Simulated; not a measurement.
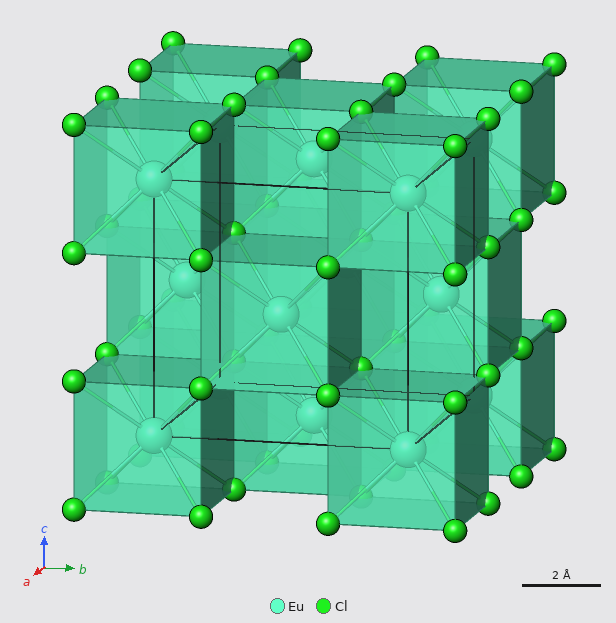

Figure: polyhedral view slightly off an axis. Thin lines show the conventional unit cell, with boundary atoms drawn in all their periodic places. Some atoms of the next cells are drawn as well.

EuCl$_{2}$, space group Fm-3m (No. 225), a = 6.78 Å, b = 6.78 Å, c = 6.78 Å, α = 90.00°, β = 90.00°, γ = 90.00°.

Theory: DFT, PAW plane waves, LDA. Numerical settings: an energy cutoff of 420 eV, k-points about 0.26 Å⁻¹ apart, Fermi-Dirac smearing of 0.01 eV, collinear spins. The state is ferromagnetic, in a cell of 6 atoms.

### Is it conducting or gapped at this level?

A semiconductor at this level, with a gap of 0.68 eV on the k-mesh (the true edges may lie between mesh points, so the gap can be somewhat smaller).

The initial geometry was a generated cell, made by putting these elements into a known structure type (the compound may or may not exist in this form). The atoms were relaxed in a fixed cell with the program, DFT, PAW plane waves, LDA.

Cost: the run behind this (6 atoms in its input) took 24 s of wall time on 2 threads of Arm Neoverse V1, with a peak memory of 0.52 GiB. The host was shared, so the time is rough. The program was a development build.
